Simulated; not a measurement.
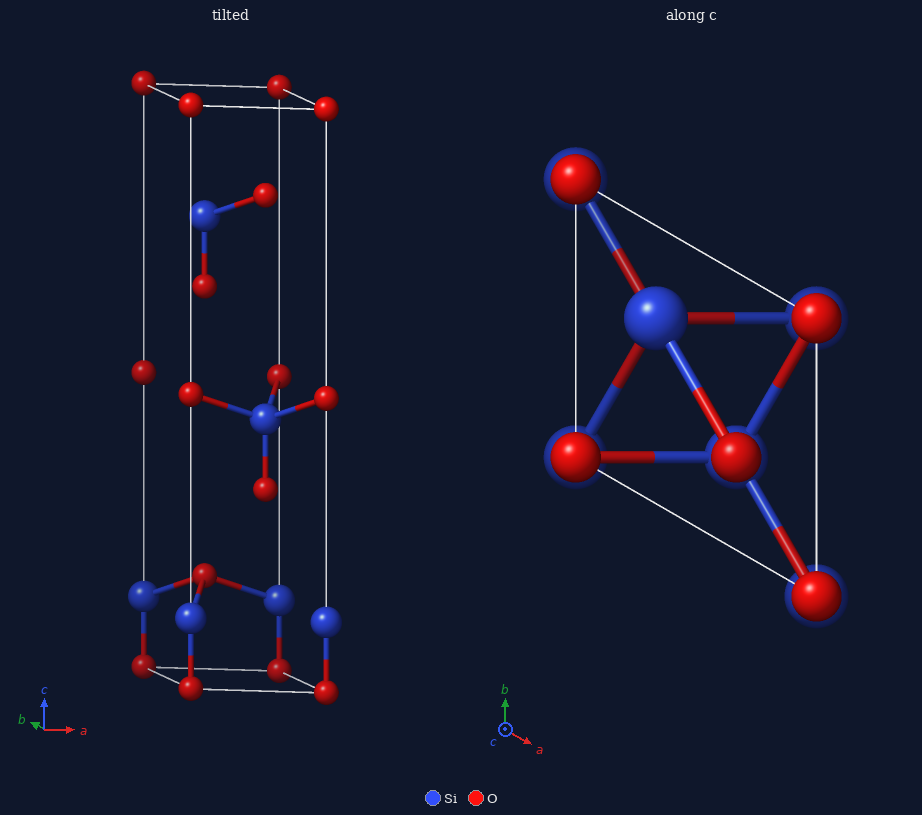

Structure drawing (ball-and-stick), viewed slightly off an axis and along the c axis. The conventional unit cell is drawn as a box. Cell: a = 2.93 Å, b = 2.93 Å, c = 12.59 Å, α = 90.00°, β = 90.00°, γ = 120.00°.

The model was built from a structure type filled with these elements by a generator (whether the compound takes this form wasn't checked). Earlier steps of the study may have refined or changed the cell and positions. It was run through an electronic-structure code as a DFT input.

Question: What structure is drawn here?

Answer: It has the composition SiO2. The symmetry is that of R3m (No. 160), on a rhombohedral (trigonal R) lattice. In the cell are 3 Si, 6 O, which makes 3 formula units. About every Si there are four O in a distorted tetrahedral arrangement at about 1.5 to 1.8 Å. O takes two kinds of site: 3a with one Si at about 1.5 Å; 3a with three Si in a trigonal pyramidal arrangement at about 1.8 Å. The contacts within bonding distance build SiO2 layers parallel to (001).

All computed values are from DFT PBE+D3(BJ), scalar-relativistic, plane waves, PAW. Settings: wavefunction cutoff 420 eV, k-points about 0.21 Å⁻¹ apart, Gaussian smearing of 0.01 eV, no spin polarisation.

Question: What is the band gap, if any?

Answer: A semiconductor at this level, with a gap of 0.10 eV, direct.

Question: State the Bader charges by element.

Answer: Si +3.09 e; O -1.65 to -1.43 e.

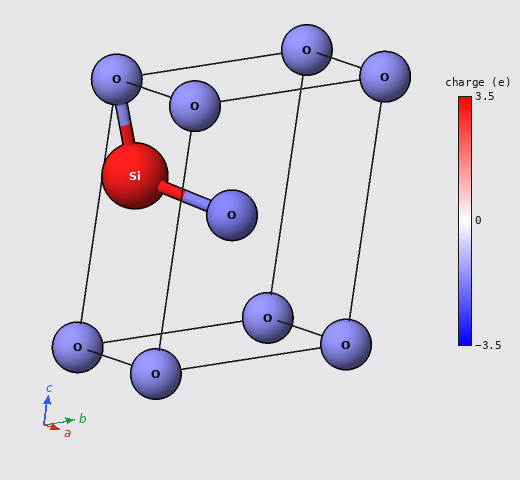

The atoms coloured by those charges. The run's cell of 3 atoms is drawn in a reduced setting, so axes and origin can differ from the first picture.

Question: Is the structure in equilibrium?

Answer: Yes. The largest force is 0.01 eV/Å. The pressure is 0.0 GPa, close to zero.

The PBE+D3(BJ) single point behind this (3 atoms in its input) took 60 s of wall time on one thread of AMD EPYC 7R43 (Zen 3), with a peak memory of 0.43 GiB. Command: `dft run input.yaml --threads 1 --pin off --max-ram 2560MiB --backend cpu --events-out ev --progress --plain --runs-dir out`. The host was shared with other jobs. The program was a development build.
